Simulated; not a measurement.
## Run report: GdBr3, single-point calculation (part 1 of 2)

The run: single-point calculation of GdBr3 (C2/m, 24 atoms in the cell). Method and program: DFT, PBE, plane waves, PAW, spin-polarised.

The structure was built on a prototype by a generator; it need not be a known phase. Figures and captions count atoms from 1; the log counts them from 0 in places.

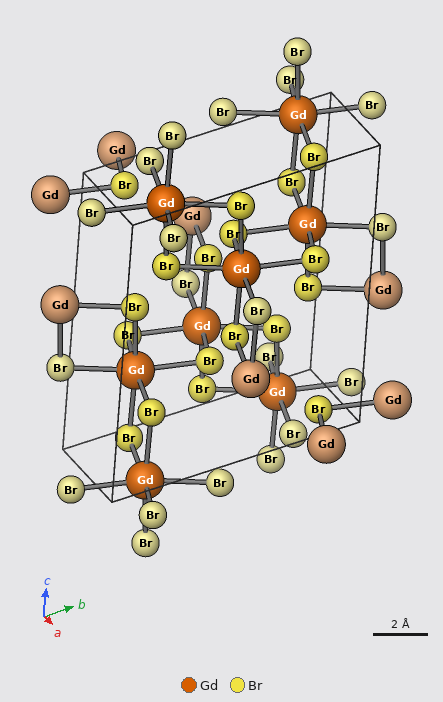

Fig. 1: The input geometry (ball-and-stick view of the cell of the calculation, seen slightly off an axis; neighbours outside the cell are drawn fainter). An atom can appear more than once, as a periodic image.

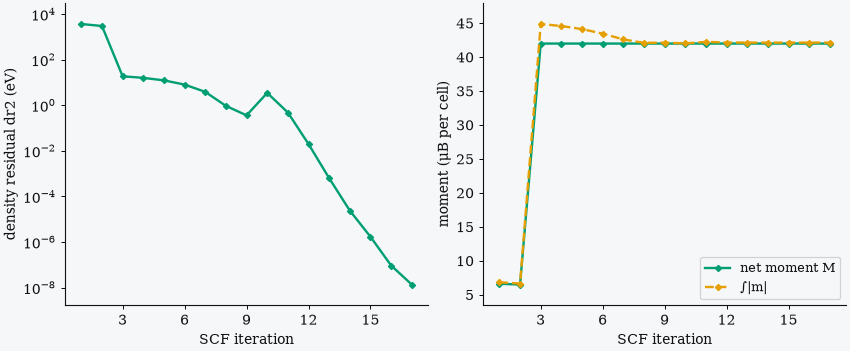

Fig. 2: Convergence of the self-consistent field: density residual dr2 and magnetic moment against the SCF iteration. The residual comes down, with one marked jump up, by a factor of about 10, at step 10. The net moment goes from 6.6 to 42.0 μB per cell.

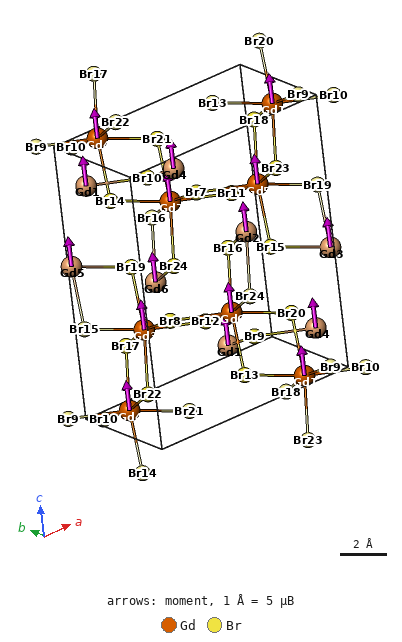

Fig. 3: Magnetic moments of the sites as pink arrows (ball-and-stick view of the cell of the calculation, seen slightly off an axis; neighbours outside the cell are drawn fainter; atoms are numbered from 1 in the order of the input); small moments hardly show. The run is collinear, so the axis drawn is arbitrary. Site moments: all 6 Gd atoms (6.90 μB). They are counted near the atoms and needn't add up to the moment of the cell.

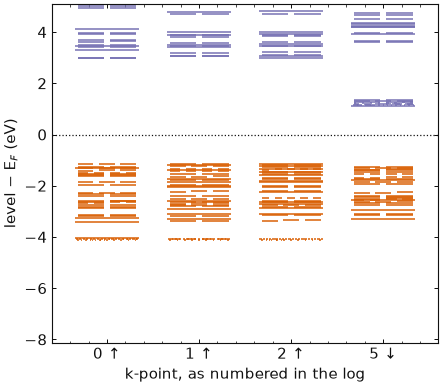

Fig. 4: Kohn–Sham levels near the Fermi level (dotted) at the few k-points that the log prints; levels within 0.02 eV of each other stand side by side. Among these points the highest filled and lowest empty levels are 2.25 eV apart, which is the gap on the mesh.

The input and output of the run follow.

The input:
```yaml
crystal:
  lattice:
    - [-1.2905943391, -6.383560344, -7.2760155487]
    - [-1.2905943391, 6.383560344, -7.2760155487]
    - [9.7849296673, 0.0, -7.2719945176]
  atoms:
    - { symbol: Gd, position: [0.8333361256, 0.1666638744, 0.0], spin: 7.6 }
    - { symbol: Gd, position: [0.5000027922, 0.8333305411, 0.6666666667], spin: 7.6 }
    - { symbol: Gd, position: [0.1666694589, 0.4999972078, 0.3333333333], spin: 7.6 }
    - { symbol: Gd, position: [0.1666638744, 0.8333361256, 0.0], spin: 7.6 }
    - { symbol: Gd, position: [0.8333305411, 0.5000027922, 0.6666666667], spin: 7.6 }
    - { symbol: Gd, position: [0.4999972078, 0.1666694589, 0.3333333333], spin: 7.6 }
    - { symbol: Br, position: [0.5243036088, 0.5243036088, 0.7267631927] }
    - { symbol: Br, position: [0.1909702755, 0.1909702755, 0.3934298594] }
    - { symbol: Br, position: [0.8576369421, 0.8576369421, 0.0600965261] }
    - { symbol: Br, position: [0.1423630579, 0.1423630579, 0.9399034739] }
    - { symbol: Br, position: [0.8090297245, 0.8090297245, 0.6065701406] }
    - { symbol: Br, position: [0.4756963912, 0.4756963912, 0.2732368073] }
    - { symbol: Br, position: [0.5242754255, 0.1554610808, 0.0969277534] }
    - { symbol: Br, position: [0.1909420922, 0.8221277475, 0.76359442] }
    - { symbol: Br, position: [0.8576087589, 0.4887944142, 0.4302610867] }
    - { symbol: Br, position: [0.5112055858, 0.1423912411, 0.5697389133] }
    - { symbol: Br, position: [0.1778722525, 0.8090579078, 0.23640558] }
    - { symbol: Br, position: [0.8445389192, 0.4757245745, 0.9030722466] }
    - { symbol: Br, position: [0.1423912411, 0.5112055858, 0.5697389133] }
    - { symbol: Br, position: [0.8090579078, 0.1778722525, 0.23640558] }
    - { symbol: Br, position: [0.4757245745, 0.8445389192, 0.9030722466] }
    - { symbol: Br, position: [0.1554610808, 0.5242754255, 0.0969277534] }
    - { symbol: Br, position: [0.8221277475, 0.1909420922, 0.76359442] }
    - { symbol: Br, position: [0.4887944142, 0.8576087589, 0.4302610867] }
basis:
  ecutrho_ratio: 9
kpoints:
  mp_grid: { grid: [2, 2, 2] }
hamiltonian:
  xc: pbe
scf:
  occupations: { method: gaussian, width: 0.02 }
  lower_state_search: "off"
output:
  forces: true
  eigenvalues: true
  stress: true
magnetization:
  spin_polarized: true
accuracy: medium
```

Launch command:
```bash
dft run input.yaml --threads 8 --pin off --max-ram 14336MiB --backend cpu --events-out ev --progress --plain --runs-dir out
```

The program's output:
```
Engine: dft, aarch64-unknown-linux-gnu
Pseudopotentials: kind: paw
Pseudopotential: Gd, paw, valence charge 18, recommended cutoff 420 eV (normal), Gd.paw
Pseudopotential: Br, paw, valence charge 7, recommended cutoff 420 eV (normal), Br.paw
Functional definition: PBE
  parameter kappa = 0.804
  parameter beta = 0.06672455060314922
  exchange = pbe_x(kappa = kappa, mu = beta*pi^2/3)
  correlation = pbe_c(beta = beta)
Crystal: 24 atoms, lattice volume = 1028.781 Å³
Basis set: ecut = 420 eV, 20115 PW (Γ), exchange–correlation on 200×200×250 points (8 copies of the dense FFT grid, shifted against one another)
Bands: 168, of which v1, the nominal top of the filled ones, is band 117 counted from 1 (116 counted from 0)
Symmetry: 12 space group operations
Space group: C2/m (ITA 12), of the structure as read, at distance tolerance 1.0e-4 Å
Magnetic group: BNS 12.58 (UNI 65), of the structure as read, at distance tolerance 1.0e-4 Å
k-points: 6 of 8
Non-local potential: Gd, projectors of the file, l = 0: 3, l = 1: 2, l = 2: 2, l = 3: 3
Non-local potential: Br, projectors of the file, l = 0: 2, l = 1: 2, l = 2: 2
PAW form: soft (Blöchl's): semilocal exchange-correlation on the pseudo side does not see the compensation charge
PAW one-centre angular grid: Gd, 590 points (default); XC on 64 Gauss nodes
PAW one-centre angular grid: Br, 110 points (default); XC on 64 Gauss nodes
Initial density: superposition of atomic densities (chi_scale 0.1, normalization cell, long waves kept (reshape's long-wave potential 0.12 eV rms))
Starting moments: Σ|m| = 45.6 μB on 6 of 24 sites
Initial wavefunctions: pseudopotential atomic-orbital guess
Functional: x = pbe(κ = 0.804, μ = 0.2195149727645171), c = pbe(β = 0.06672455060314922)
SCF iter   1: F=—  HF=-106289.595399 eV  |F-HF|=—  |Δ(HF+E_count)|=         —  Δρ=3.82e-1 (↑1.20e-1 ↓3.82e-1)  dr2=3.69e3  dr2_m=1.88e2  M=6.627 μB ∫|m|=6.843 μB  β_m=0.02  ethr=3.10e-3  ⟨swp⟩=7.1  Hψ=8531  notcnv=0
Mixer restart at iter 1: flushing history
preconditioner: auto → Resta (q_TF=auto, 2.132 Å⁻¹)  ε∞=5.1  [insulator: Δε(μ)=0.070 eV  Ē_g=7.831 eV  σ=0.020 eV  W_gap=0.64  n_scr=160 (ndim 8)  ℏωp=15.8 eV  f_vac=0.201  D(μ)=25.54/eV (n_scr^D=160)  ε∞_Penn≈5.1]
spin=Collinear: Resta preconditioning applied to the charge; magnetization (m = ρ↑ − ρ↓) channel mixes plain (no charge-response kernel on spin).
SCF iter   2: F=—  HF=-106178.634169 eV  |F-HF|=—  |Δ(HF+E_count)|=    1.11e2  Δρ=3.43e-1 (↑1.10e-1 ↓3.43e-1)  dr2=3.01e3  dr2_m=1.54e2  M=6.500 μB ∫|m|=6.656 μB  β_m=0.03  ethr=3.10e-3  ⟨swp⟩=3.0  Hψ=4303  notcnv=0  defer=291
Mixer restart at iter 2: flushing history
preconditioner: auto → none  [metal: Δε(μ)=0.016 eV  Ē_g=6.974 eV  σ=0.020 eV  W_gap=0.39  n_scr=160 (ndim 8)  ℏωp=15.8 eV  f_vac=0.197  D(μ)=19.95/eV (n_scr^D=112)]
SCF iter   3: F=—  HF=-106126.379653 eV  |F-HF|=—  |Δ(HF+E_count)|=    5.23e1  Δρ=1.27e-1 (↑8.83e-2 ↓1.27e-1)  dr2=1.87e1  dr2_m=1.09e2  M=42.000 μB ∫|m|=44.882 μB  β_m=0.10  ethr=3.10e-3  ⟨swp⟩=4.9  Hψ=4818  notcnv=0  defer=295
Mixer restart at iter 3: flushing history
SCF iter   4: F=—  HF=-106124.862554 eV  |F-HF|=—  |Δ(HF+E_count)|=    1.52e0  Δρ=1.16e-1 (↑8.01e-2 ↓1.16e-1)  dr2=1.60e1  dr2_m=9.00e1  M=42.000 μB ∫|m|=44.583 μB  β_m=0.15  ethr=3.10e-3  ⟨swp⟩=1.5  Hψ=2580  notcnv=0  defer=294
Mixer restart at iter 4: flushing history
SCF iter   5: F=—  HF=-106122.525271 eV  |F-HF|=—  |Δ(HF+E_count)|=    2.34e0  Δρ=1.00e-1 (↑6.84e-2 ↓1.00e-1)  dr2=1.24e1  dr2_m=6.62e1  M=42.000 μB ∫|m|=44.129 μB  β_m=0.25  ethr=3.10e-3  ⟨swp⟩=1.5  Hψ=2580  notcnv=0  defer=294
Mixer restart at iter 5: flushing history
SCF iter   6: F=—  HF=-106119.104801 eV  |F-HF|=—  |Δ(HF+E_count)|=    3.42e0  Δρ=7.75e-2 (↑5.20e-2 ↓7.75e-2)  dr2=8.10e0  dr2_m=3.90e1  M=42.000 μB ∫|m|=43.467 μB  β_m=0.43  ethr=3.10e-3  ⟨swp⟩=2.0  Hψ=3044  notcnv=0  defer=294
Mixer restart at iter 6: flushing history
SCF iter   7: F=—  HF=-106114.961088 eV  |F-HF|=—  |Δ(HF+E_count)|=    4.14e0  Δρ=4.76e-2 (↑3.02e-2 ↓4.76e-2)  dr2=3.88e0  dr2_m=1.39e1  M=42.000 μB ∫|m|=42.607 μB  β_m=0.82  ethr=3.10e-3  ⟨swp⟩=2.0  Hψ=3722  notcnv=0  defer=296
Mixer restart at iter 7: flushing history
SCF iter   8: F=—  HF=-106114.480562 eV  |F-HF|=—  |Δ(HF+E_count)|=   4.81e-1  Δρ=1.48e-2 (↑7.09e-3 ↓1.48e-2)  dr2=9.41e-1  dr2_m=8.71e-1  M=42.000 μB ∫|m|=42.106 μB  β_m=0.30  ethr=1.66e-3  ⟨swp⟩=2.5  Hψ=3472  notcnv=0  defer=296
Mixer restart at iter 8: flushing history
spin-set hold released at iteration 8 (site moments contracting): the magnetisation degrees of freedom join the quasi-Newton model from the next iteration; the mixer history was flushed
SCF iter   9: F=—  HF=-106125.967572 eV  |F-HF|=—  |Δ(HF+E_count)|=    1.15e1  Δρ=1.08e-2 (↑5.45e-3 ↓1.08e-2)  dr2=3.63e-1  dr2_m=5.02e-1  M=42.000 μB ∫|m|=42.133 μB  β_m=0.65  ethr=4.02e-4  ⟨swp⟩=3.0  Hψ=3806  notcnv=0  defer=296
SCF iter  10: F=—  HF=-106137.431726 eV  |F-HF|=—  |Δ(HF+E_count)|=    1.15e1  Δρ=5.81e-3 (↑4.02e-3 ↓5.81e-3)  dr2=3.49e0  dr2_m=5.64e-2  M=42.000 μB ∫|m|=42.024 μB  β_m=0.53  ethr=1.55e-4  ⟨swp⟩=5.2  Hψ=4629  notcnv=0  defer=296
SCF iter  11: F=—  HF=-106136.798929 eV  |F-HF|=—  |Δ(HF+E_count)|=   6.33e-1  Δρ=3.13e-3 (↑2.17e-3 ↓3.13e-3)  dr2=4.83e-1  dr2_m=3.76e-3  M=42.000 μB ∫|m|=42.247 μB  β_m=0.44  ethr=1.55e-4  ⟨swp⟩=4.5  Hψ=4376  notcnv=0  defer=296
SCF iter  12: F=—  HF=-106136.683983 eV  |F-HF|=—  |Δ(HF+E_count)|=   1.15e-1  Δρ=7.70e-4 (↑4.27e-4 ↓7.70e-4)  dr2=1.99e-2  dr2_m=5.82e-4  M=42.000 μB ∫|m|=42.152 μB  β_m=0.54  ethr=1.55e-4  ⟨swp⟩=3.0  Hψ=3757  notcnv=0  defer=296
SCF iter  13: F=—  HF=-106136.681628 eV  |F-HF|=—  |Δ(HF+E_count)|=   2.36e-3  Δρ=2.11e-4 (↑1.35e-4 ↓2.11e-4)  dr2=6.33e-4  dr2_m=3.71e-5  M=42.000 μB ∫|m|=42.143 μB  β_m=0.61  ethr=8.49e-6  ⟨swp⟩=2.6  Hψ=3340  notcnv=0  defer=296
SCF iter  14: F=—  HF=-106136.681677 eV  |F-HF|=—  |Δ(HF+E_count)|=   4.87e-5  Δρ=3.59e-5 (↑2.88e-5 ↓3.59e-5)  dr2=2.39e-5  dr2_m=8.79e-7  M=42.000 μB ∫|m|=42.140 μB  β_m=0.59  ethr=2.70e-7  ⟨swp⟩=2.0  Hψ=3372  notcnv=0  defer=296
SCF iter  15: F=—  HF=-106136.681802 eV  |F-HF|=—  |Δ(HF+E_count)|=   1.26e-4  Δρ=1.43e-5 (↑9.10e-6 ↓1.43e-5)  dr2=1.70e-6  dr2_m=2.02e-7  M=42.000 μB ∫|m|=42.140 μB  β_m=0.62  ethr=1.02e-8  ⟨swp⟩=2.0  Hψ=3065  notcnv=0  defer=296
iter 16 met the thresholds in force, and the SCF goes on: an eigenvalue changes by 0.75 meV, over its tolerance of 0.50 meV (output.eigenvalues, Limitations)
SCF iter  16: F=-106136.681803 eV  HF=-106136.681803 eV  |F-HF|=6.48e-8  |Δ(HF+E_count)|=   5.12e-7  Δρ=2.40e-6 (↑1.43e-6 ↓2.40e-6)  dr2=9.32e-8  dr2_m=1.22e-8  M=42.000 μB ∫|m|=42.140 μB  β_m=0.70  ethr=4.27e-11  ⟨swp⟩=13.4  Hψ=12153  notcnv=0
SCF iter  17: F=-106136.681803 eV  HF=-106136.681803 eV  |F-HF|=1.02e-8  |Δ(HF+E_count)|=   7.80e-9  Δρ=4.62e-7 (↑4.62e-7 ↓4.27e-7)  dr2=1.36e-8  dr2_m=4.10e-10  M=42.000 μB ∫|m|=42.139 μB  ethr=3.98e-11  ⟨swp⟩=1.6  Hψ=5123  notcnv=0
SCF 1 converged in 17 iterations: F = -106136.681803 eV  dr2 = 1.36e-8
  greatest PAW one-centre occupation: 0.999 electrons in one spin orbital (limit 2), on the Gd atom at site 5 (counted from 0), in its partial waves of l = 0
SCF converged after 17 iterations
an eigenvalue changed by more than its tolerance at an iteration that met the thresholds in force, so the SCF went on 1 time: the last check found none over its tolerance
Magnetization: 42.0000 μB (138.0000 up, 96.0000 down)
Absolute magnetization: 42.1390 μB (∫|ρ↑−ρ↓|, with the PAW one-centre terms)
Spin contamination: 0.0558 ħ² per cell (⟨S²⟩ above its minimum at these occupations)
Per-site moments (μB) at R_I (Å): [(6.904752330986904, 1.1748335002146133), (6.904752330986902, 1.1748335002146126), (6.904752330986902, 1.174833500214613), (6.904752330986903, 1.1748335002146133), (6.904752330986903, 1.1748335002146126), (6.904752330986902, 1.174833500214613), (0.001165685427078872, 1.1749142298058146), (0.00116568542707789, 1.1749142298058148), (0.0011656854270770398, 1.1749142298058148), (0.0011656854270778708, 1.1749142298058148), (0.0011656854270785263, 1.174914229805816), (0.0011656854270771138, 1.1749142298058153), (0.0011723054750621107, 1.1748335002146135), (0.0011723054750596535, 1.1748335002146126), (0.0011723054750611757, 1.1748335002146137), (0.0011723054750631511, 1.1748335002146126), (0.0011723054750616623, 1.174833500214613), (0.0011723054750637006, 1.1748335002146133), (0.0011723054750627715, 1.1748335002146126), (0.0011723054750618362, 1.174833500214613), (0.0011723054750634458, 1.1748335002146133), (0.001172305475062795, 1.1748335002146135), (0.001172305475060483, 1.1748335002146126), (0.0011723054750610925, 1.1748335002146137)]
Free energy (F): -106136.681803 eV
Harris-Foulkes:  -106136.681803 eV  (|F-HF|=1.02e-8)
Internal energy: -106136.681803 eV  (E = F + TS)
E sigma→0 (E₀):  -106136.681803 eV
Fermi energy:    1.827367 eV
```

Time and hardware: the run behind this (24 atoms in its input) needed 44 s of wall time on 8 threads of Arm Neoverse V1, with a peak memory of 6.8 GiB. The host was shared with other jobs. The program was a development build.
